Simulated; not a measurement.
## Cd32Se32: geometry relaxation (part 1 of 2)

- system: Cd32Se32 (64 atoms in the cell)
- method: DFT, PBEsol, PAW, plane waves

The structure was built on a prototype by a generator.

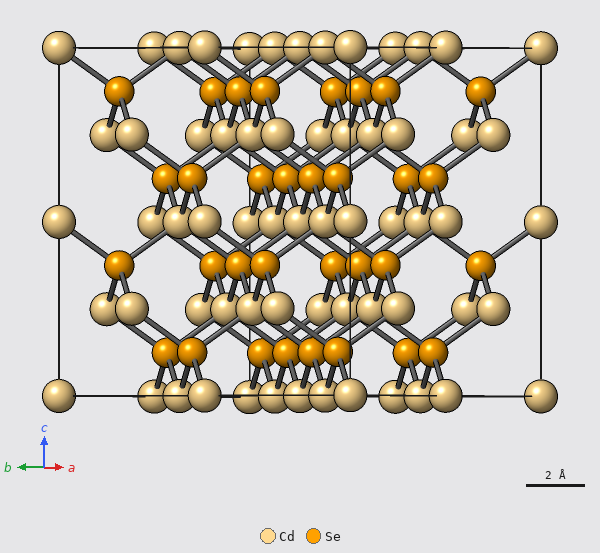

The input geometry (ball-and-stick view of the cell of the calculation, seen at an oblique angle). Near neighbours in the crystal (not all of them lie inside the picture): Cd has 4 Se at 2.63 Å; Se has 4 Cd at 2.63 Å.

## Results in brief

| quantity | value |
| --- | --- |
| outcome | converged |
| space group (tolerance 0.01 Å) | F-43m (216) |
| electrons treated | 1152 |
| free energy | −435499.6810 eV |
| Fermi energy | 8.196 eV |
| pressure | 0.00 GPa |
| largest force (length of the vector) at the end | under 0.001 eV/Å |
| final cell | a = 12.183 Å, b = 12.183 Å, c = 12.183 Å, α = 90.00°, β = 90.00°, γ = 90.00° |
| hardware | 8 CPU threads, shared host |
| wall time | 7.9 s (CPU time 12 s) |
| peak memory | 2.4 GiB |

## Remarks

The k-point mesh may be coarse for a cell of this size, so the results may not be converged.

## Input file
```yaml
crystal:
  lattice:
    - [12.160000, 0.000000, 0.000000]
    - [0.000000, 12.160000, 0.000000]
    - [0.000000, 0.000000, 12.160000]
  atoms:
    - { symbol: Cd, position: [0.000000, 0.000000, 0.000000] }
    - { symbol: Cd, position: [0.000000, 0.000000, 0.500000] }
    - { symbol: Cd, position: [0.000000, 0.500000, 0.000000] }
    - { symbol: Cd, position: [0.000000, 0.500000, 0.500000] }
    - { symbol: Cd, position: [0.500000, 0.000000, 0.000000] }
    - { symbol: Cd, position: [0.500000, 0.000000, 0.500000] }
    - { symbol: Cd, position: [0.500000, 0.500000, 0.000000] }
    - { symbol: Cd, position: [0.500000, 0.500000, 0.500000] }
    - { symbol: Cd, position: [0.250000, 0.250000, 0.000000] }
    - { symbol: Cd, position: [0.250000, 0.250000, 0.500000] }
    - { symbol: Cd, position: [0.250000, 0.750000, 0.000000] }
    - { symbol: Cd, position: [0.250000, 0.750000, 0.500000] }
    - { symbol: Cd, position: [0.750000, 0.250000, 0.000000] }
    - { symbol: Cd, position: [0.750000, 0.250000, 0.500000] }
    - { symbol: Cd, position: [0.750000, 0.750000, 0.000000] }
    - { symbol: Cd, position: [0.750000, 0.750000, 0.500000] }
    - { symbol: Cd, position: [0.250000, 0.000000, 0.250000] }
    - { symbol: Cd, position: [0.250000, 0.000000, 0.750000] }
    - { symbol: Cd, position: [0.250000, 0.500000, 0.250000] }
    - { symbol: Cd, position: [0.250000, 0.500000, 0.750000] }
    - { symbol: Cd, position: [0.750000, 0.000000, 0.250000] }
    - { symbol: Cd, position: [0.750000, 0.000000, 0.750000] }
    - { symbol: Cd, position: [0.750000, 0.500000, 0.250000] }
    - { symbol: Cd, position: [0.750000, 0.500000, 0.750000] }
    - { symbol: Cd, position: [0.000000, 0.250000, 0.250000] }
    - { symbol: Cd, position: [0.000000, 0.250000, 0.750000] }
    - { symbol: Cd, position: [0.000000, 0.750000, 0.250000] }
    - { symbol: Cd, position: [0.000000, 0.750000, 0.750000] }
    - { symbol: Cd, position: [0.500000, 0.250000, 0.250000] }
    - { symbol: Cd, position: [0.500000, 0.250000, 0.750000] }
    - { symbol: Cd, position: [0.500000, 0.750000, 0.250000] }
    - { symbol: Cd, position: [0.500000, 0.750000, 0.750000] }
    - { symbol: Se, position: [0.125000, 0.125000, 0.125000] }
    - { symbol: Se, position: [0.125000, 0.125000, 0.625000] }
    - { symbol: Se, position: [0.125000, 0.625000, 0.125000] }
    - { symbol: Se, position: [0.125000, 0.625000, 0.625000] }
    - { symbol: Se, position: [0.625000, 0.125000, 0.125000] }
    - { symbol: Se, position: [0.625000, 0.125000, 0.625000] }
    - { symbol: Se, position: [0.625000, 0.625000, 0.125000] }
    - { symbol: Se, position: [0.625000, 0.625000, 0.625000] }
    - { symbol: Se, position: [0.375000, 0.375000, 0.125000] }
    - { symbol: Se, position: [0.375000, 0.375000, 0.625000] }
    - { symbol: Se, position: [0.375000, 0.875000, 0.125000] }
    - { symbol: Se, position: [0.375000, 0.875000, 0.625000] }
    - { symbol: Se, position: [0.875000, 0.375000, 0.125000] }
    - { symbol: Se, position: [0.875000, 0.375000, 0.625000] }
    - { symbol: Se, position: [0.875000, 0.875000, 0.125000] }
    - { symbol: Se, position: [0.875000, 0.875000, 0.625000] }
    - { symbol: Se, position: [0.375000, 0.125000, 0.375000] }
    - { symbol: Se, position: [0.375000, 0.125000, 0.875000] }
    - { symbol: Se, position: [0.375000, 0.625000, 0.375000] }
    - { symbol: Se, position: [0.375000, 0.625000, 0.875000] }
    - { symbol: Se, position: [0.875000, 0.125000, 0.375000] }
    - { symbol: Se, position: [0.875000, 0.125000, 0.875000] }
    - { symbol: Se, position: [0.875000, 0.625000, 0.375000] }
    - { symbol: Se, position: [0.875000, 0.625000, 0.875000] }
    - { symbol: Se, position: [0.125000, 0.375000, 0.375000] }
    - { symbol: Se, position: [0.125000, 0.375000, 0.875000] }
    - { symbol: Se, position: [0.125000, 0.875000, 0.375000] }
    - { symbol: Se, position: [0.125000, 0.875000, 0.875000] }
    - { symbol: Se, position: [0.625000, 0.375000, 0.375000] }
    - { symbol: Se, position: [0.625000, 0.375000, 0.875000] }
    - { symbol: Se, position: [0.625000, 0.875000, 0.375000] }
    - { symbol: Se, position: [0.625000, 0.875000, 0.875000] }
kpoints:
  mp_grid: { grid: [1, 1, 1], shift: [0.5, 0.5, 0.5] }
hamiltonian:
  xc: pbesol
scf:
  occupations: { method: fermi_dirac, width: 0.01 }
relax:
  f_tol: 0.03
  max_steps: 80
  escape_saddle: false
  adjacent_minimum: "off"
  cell: { fix: [shape] }
output:
  forces: true
  eigenvalues: true
  populations: true
```

## Log
```
Pseudopotentials: kind: paw
Functional definition: PBEsol
  exchange = pbesol_x
  correlation = pbesol_c
Crystal: 64 atoms, lattice volume = 1798.046 Å³
Basis set: ecut = 420 eV, 35033 PW (Γ), exchange–correlation on 180×180×180 points (8 copies of the dense FFT grid, shifted against one another)
Bands: 692, of which v1, the nominal top of the filled ones, is band 576 counted from 1 (575 counted from 0)
Symmetry: 768 space group operations
Space group: F-43m (ITA 216), of the structure as read, at distance tolerance 1.2e-4 Å
k-points: 1
Non-local potential: Cd, projectors of the file, l = 0: 3, l = 1: 2, l = 2: 2, l = 3: 1
Non-local potential: Se, projectors of the file, l = 0: 2, l = 1: 2, l = 2: 3, l = 3: 1
PAW form: soft (Blöchl's): semilocal exchange-correlation on the pseudo side does not see the compensation charge
PAW frozen core: Cd, regenerated for the run's functional, and the local potential with it (the file was generated under x = pbe(κ = 0.804, μ = 0.2195149727645171), c = pbe(β = 0.06672455060314922))
PAW frozen core: Se, regenerated for the run's functional, and the local potential with it (the file was generated under x = pbe(κ = 0.804, μ = 0.2195149727645171), c = pbe(β = 0.06672455060314922))
PAW one-centre angular grid: Cd, 590 points (default); XC on 64 Gauss nodes
PAW one-centre angular grid: Se, 590 points (default); XC on 64 Gauss nodes
Initial density: superposition of atomic densities (neutral atoms: chi_scale 0, normalization atom), corrected by the library's trained network
Initial wavefunctions: pseudopotential atomic-orbital guess
Functional: x = pbesol(κ = 0.804, μ = 0.12345679012345678), c = pbesol(β = 0.046)
SCF iter   1: F=—  HF=-435499.725687 eV  |F-HF|=—  |Δ(HF+E_count)|=         —  Δρ=3.66e-3  dr2=2.50e-1  ethr=1.77e-3  ⟨swp⟩=6.0  Hψ=2388  notcnv=0
preconditioner: auto → Resta (q_TF=auto, 2.533 Å⁻¹)  ε∞=4.2  [insulator: Δε(μ)=2.576 eV  Ē_g=11.750 eV  σ=0.010 eV  W_gap=1.00  n_scr=484 (ndim 8)  ℏωp=21.0 eV  f_vac=0.205  D(μ)=0.00/eV (n_scr^D=0)  ε∞_Penn≈4.2]
SCF iter   2: F=—  HF=-435499.662302 eV  |F-HF|=—  |Δ(HF+E_count)|=   6.34e-2  Δρ=1.25e-3  dr2=3.80e-2  ethr=2.17e-5  ⟨swp⟩=2.0  Hψ=1084  notcnv=0  defer=108
SCF iter   3: F=—  HF=-435499.667284 eV  |F-HF|=—  |Δ(HF+E_count)|=   4.98e-3  Δρ=4.63e-4  dr2=5.70e-3  ethr=3.30e-6  ⟨swp⟩=2.0  Hψ=688  notcnv=0  defer=108
SCF iter   4: F=—  HF=-435499.676979 eV  |F-HF|=—  |Δ(HF+E_count)|=   9.69e-3  Δρ=1.36e-4  dr2=4.01e-4  ethr=4.94e-7  ⟨swp⟩=2.0  Hψ=880  notcnv=0  defer=108
SCF iter   5: F=—  HF=-435499.658906 eV  |F-HF|=—  |Δ(HF+E_count)|=   1.81e-2  Δρ=3.30e-5  dr2=2.96e-5  ethr=3.48e-8  ⟨swp⟩=2.0  Hψ=872  notcnv=0  defer=108
SCF iter   6: F=—  HF=-435499.673274 eV  |F-HF|=—  |Δ(HF+E_count)|=   1.44e-2  Δρ=1.39e-5  dr2=3.44e-6  ethr=2.57e-9  ⟨swp⟩=2.0  Hψ=1032  notcnv=0  defer=108
SCF iter   7: F=—  HF=-435499.673277 eV  |F-HF|=—  |Δ(HF+E_count)|=   2.89e-6  Δρ=6.76e-6  dr2=5.64e-7  ethr=2.99e-10  ⟨swp⟩=2.0  Hψ=1128  notcnv=0  defer=108
SCF iter   8: F=-435499.673277 eV  HF=-435499.673277 eV  |F-HF|=3.81e-8  |Δ(HF+E_count)|=   6.70e-8  Δρ=1.07e-6  dr2=1.90e-8  ethr=8.68e-12  ⟨swp⟩=8.0  Hψ=2863  notcnv=0
SCF 1 converged in 8 iterations: F = -435499.673277 eV  dr2 = 1.90e-8
  greatest PAW one-centre occupation: 1.000 electrons in one spin orbital (limit 2), on the Cd atom at site 31 (counted from 0), in its partial waves of l = 0
relax step   1: F+E_penalty+E_count = -435499.67327680 eV  Δ(F+E_penalty+E_count) = +0.000e0 eV  max|allowed force component| = 4.279e-25 eV/Å  Δτ_max = 0.0000 Å  P = +0.295 GPa  Ω = 1798.046 Å³  fix = [alpha, beta, gamma, b/a, c/a]  (8 SCF iters, dr2 threshold 1.00e-7 eV, accepted)
Crystal: 64 atoms, lattice volume = 1814.871 Å³
Basis set: ecut = 420 eV, 35513 PW (Γ), exchange–correlation on 180×180×180 points (8 copies of the dense FFT grid, shifted against one another)
Initial density: handed on by an earlier stage of this run
Initial wavefunctions: those handed on with the density
iter 1 solved again at ethr=5.16e-7 eV; its pass at ethr=3.10e-3 eV (dr2=5.95e-3 eV) is discarded
SCF iter   1: F=—  HF=-435499.662629 eV  |F-HF|=—  |Δ(HF+E_count)|=         —  Δρ=2.48e-4  dr2=1.50e-3  ethr=5.16e-7  ⟨swp⟩=3.0  Hψ=2845  notcnv=0
preconditioner: auto → Resta (q_TF=auto, 2.529 Å⁻¹)  ε∞=4.2  [insulator: Δε(μ)=2.578 eV  Ē_g=11.748 eV  σ=0.010 eV  W_gap=1.00  n_scr=484 (ndim 8)  ℏωp=20.9 eV  f_vac=0.204  D(μ)=0.00/eV (n_scr^D=0)  ε∞_Penn≈4.2]
SCF iter   2: F=—  HF=-435499.673764 eV  |F-HF|=—  |Δ(HF+E_count)|=   1.11e-2  Δρ=1.49e-4  dr2=4.64e-4  ethr=1.30e-7  ⟨swp⟩=2.0  Hψ=716  notcnv=0
SCF iter   3: F=—  HF=-435499.661764 eV  |F-HF|=—  |Δ(HF+E_count)|=   1.20e-2  Δρ=3.62e-5  dr2=4.44e-5  ethr=4.03e-8  ⟨swp⟩=3.0  Hψ=1220  notcnv=0
SCF iter   4: F=—  HF=-435499.676162 eV  |F-HF|=—  |Δ(HF+E_count)|=   1.44e-2  Δρ=1.50e-5  dr2=7.56e-6  ethr=3.85e-9  ⟨swp⟩=2.0  Hψ=1140  notcnv=0
SCF iter   5: F=—  HF=-435499.676169 eV  |F-HF|=—  |Δ(HF+E_count)|=   7.17e-6  Δρ=5.10e-6  dr2=5.08e-7  ethr=6.57e-10  ⟨swp⟩=2.0  Hψ=1140  notcnv=0
SCF iter   6: F=-435499.676170 eV  HF=-435499.676170 eV  |F-HF|=3.86e-8  |Δ(HF+E_count)|=   1.18e-6  Δρ=2.20e-6  dr2=7.07e-8  ethr=1.89e-11  ⟨swp⟩=3.0  Hψ=1848  notcnv=0
SCF 2 converged in 6 iterations: F = -435499.676170 eV  dr2 = 7.07e-8
relax step   2: F+E_penalty+E_count = -435499.67617022 eV  Δ(F+E_penalty+E_count) = -2.893e-3 eV  max|allowed force component| = 1.575e-24 eV/Å  Δτ_max = 0.0000 Å  P = -0.186 GPa  Ω = 1814.871 Å³  energy of the carried Pulay correction = -2.608e-3 eV  fix = [alpha, beta, gamma, b/a, c/a]  (6 SCF iters, dr2 threshold 2.18e-7 eV, accepted)
Crystal: 64 atoms, lattice volume = 1808.325 Å³
iter 1 solved again at ethr=9.35e-8 eV; its pass at ethr=3.10e-3 eV (dr2=1.08e-3 eV) is discarded
SCF iter   1: F=—  HF=-435499.666644 eV  |F-HF|=—  |Δ(HF+E_count)|=         —  Δρ=9.69e-5  dr2=2.25e-4  ethr=9.35e-8  ⟨swp⟩=3.0  Hψ=2696  notcnv=0
preconditioner: auto → Resta (q_TF=auto, 2.531 Å⁻¹)  ε∞=4.2  [insulator: Δε(μ)=2.584 eV  Ē_g=11.767 eV  σ=0.010 eV  W_gap=1.00  n_scr=484 (ndim 8)  ℏωp=21.0 eV  f_vac=0.203  D(μ)=0.00/eV (n_scr^D=0)  ε∞_Penn≈4.2]
SCF iter   2: F=—  HF=-435499.666611 eV  |F-HF|=—  |Δ(HF+E_count)|=   3.29e-5  Δρ=5.78e-5  dr2=6.85e-5  ethr=1.95e-8  ⟨swp⟩=2.0  Hψ=716  notcnv=0
SCF iter   3: F=—  HF=-435499.681039 eV  |F-HF|=—  |Δ(HF+E_count)|=   1.44e-2  Δρ=1.39e-5  dr2=6.45e-6  ethr=5.95e-9  ⟨swp⟩=2.0  Hψ=1097  notcnv=0
SCF iter   4: F=—  HF=-435499.681040 eV  |F-HF|=—  |Δ(HF+E_count)|=   9.43e-7  Δρ=5.72e-6  dr2=1.15e-6  ethr=5.60e-10  ⟨swp⟩=2.0  Hψ=1140  notcnv=0
SCF iter   5: F=—  HF=-435499.681041 eV  |F-HF|=—  |Δ(HF+E_count)|=   1.00e-6  Δρ=2.11e-6  dr2=8.79e-8  ethr=9.97e-11  ⟨swp⟩=2.0  Hψ=1140  notcnv=0
SCF iter   6: F=-435499.681041 eV  HF=-435499.681041 eV  |F-HF|=1.15e-8  |Δ(HF+E_count)|=   1.87e-7  Δρ=8.26e-7  dr2=1.04e-8  ethr=7.54e-12  ⟨swp⟩=3.0  Hψ=1792  notcnv=0
SCF 3 converged in 6 iterations: F = -435499.681041 eV  dr2 = 1.04e-8
relax step   3: F+E_penalty+E_count = -435499.68104071 eV  Δ(F+E_penalty+E_count) = -4.870e-3 eV  max|allowed force component| = 7.502e-26 eV/Å  Δτ_max = 0.0000 Å  P = -0.002 GPa  Ω = 1808.325 Å³  energy of the carried Pulay correction = -1.596e-3 eV  fix = [alpha, beta, gamma, b/a, c/a]  (6 SCF iters, dr2 threshold 8.68e-8 eV, accepted)
Initial wavefunctions: pseudopotential atomic-orbital guess (no wavefunctions were taken with the density)
iter 1 solved again at ethr=4.77e-8 eV; its pass at ethr=3.10e-3 eV (dr2=5.49e-4 eV) is discarded
SCF iter   1: F=—  HF=-435499.666450 eV  |F-HF|=—  |Δ(HF+E_count)|=         —  Δρ=8.84e-7  dr2=1.00e-8  ethr=4.77e-8  ⟨swp⟩=4.0  Hψ=4096  notcnv=0
eigensolver tolerance schedule: the retry pair's looser diagonalisation over-reported the residual by 54848.27 of it (diagonalisation noise at 5.40 of the residual, at the tolerance the schedule requests for it); recorded, not acted on — ethr = c·dr2/N_el stays at c = 1.0e-1
preconditioner: auto → Resta (q_TF=auto, 2.531 Å⁻¹)  ε∞=4.2  [insulator: Δε(μ)=2.585 eV  Ē_g=11.766 eV  σ=0.010 eV  W_gap=1.00  n_scr=484 (ndim 8)  ℏωp=21.0 eV  f_vac=0.203  D(μ)=0.00/eV (n_scr^D=0)  ε∞_Penn≈4.2]
SCF iter   2: F=—  HF=-435499.681041 eV  |F-HF|=—  |Δ(HF+E_count)|=   1.46e-2  Δρ=3.46e-7  dr2=3.00e-9  ethr=1.00e-12  ⟨swp⟩=4.0  Hψ=1783  notcnv=0
SCF iter   3: F=—  HF=-435499.681041 eV  |F-HF|=—  |Δ(HF+E_count)|=   6.00e-9  Δρ=2.34e-7  dr2=1.54e-9  ethr=1.00e-12  ⟨swp⟩=2.0  Hψ=724  notcnv=0
SCF iter   4: F=-435499.681041 eV  HF=-435499.681041 eV  |F-HF|=2.91e-10  |Δ(HF+E_count)|=   5.30e-9  Δρ=3.89e-8  dr2=1.80e-11  ethr=1.00e-12  ⟨swp⟩=2.0  Hψ=2234  notcnv=0
SCF 4 converged in 4 iterations: F = -435499.681041 eV  dr2 = 1.80e-11
relax step   4: F+E_penalty+E_count = -435499.68104066 eV  Δ(F+E_penalty+E_count) = +4.942e-8 eV  max|allowed force component| = 1.931e-26 eV/Å  Δτ_max = 0.0000 Å  P = -0.002 GPa  Ω = 1808.325 Å³  fix = [alpha, beta, gamma, b/a, c/a]  stress off target by 1.72e-3 GPa on what of the cell is left free  SCF on the basis re-selected at this cell (its energy is not comparable with the rows above)  (4 S
```

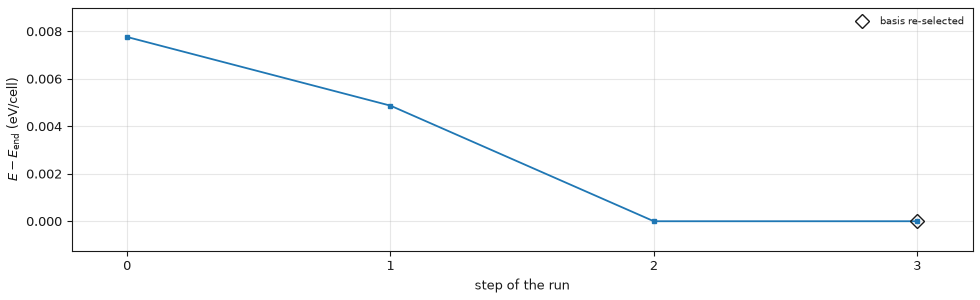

Progress of the relaxation, step by step (the first geometry is step 0 here and step 1 in the log). Over 2 geometry steps the energy falls by 7.8 meV per cell of the calculation. All forces vanish by symmetry, so only the cell relaxes. Pressure: 0.30 GPa at the start and 0.00 GPa at the end. No atom moves by more than 0.005 Å relative to the cell. Cell: a = b = c 12.160 → 12.183 Å (+0.2 %). Volume +0.6 %. Among the contacts that change: Cd10–Se34 2.633 → 2.638 Å. The space group stays F-43m (No. 216). A last SCF at the same geometry on a re-selected plane-wave basis shifts the energy by +0.0 meV per cell of the calculation. (Atoms are counted from 1 in the order of the input.)
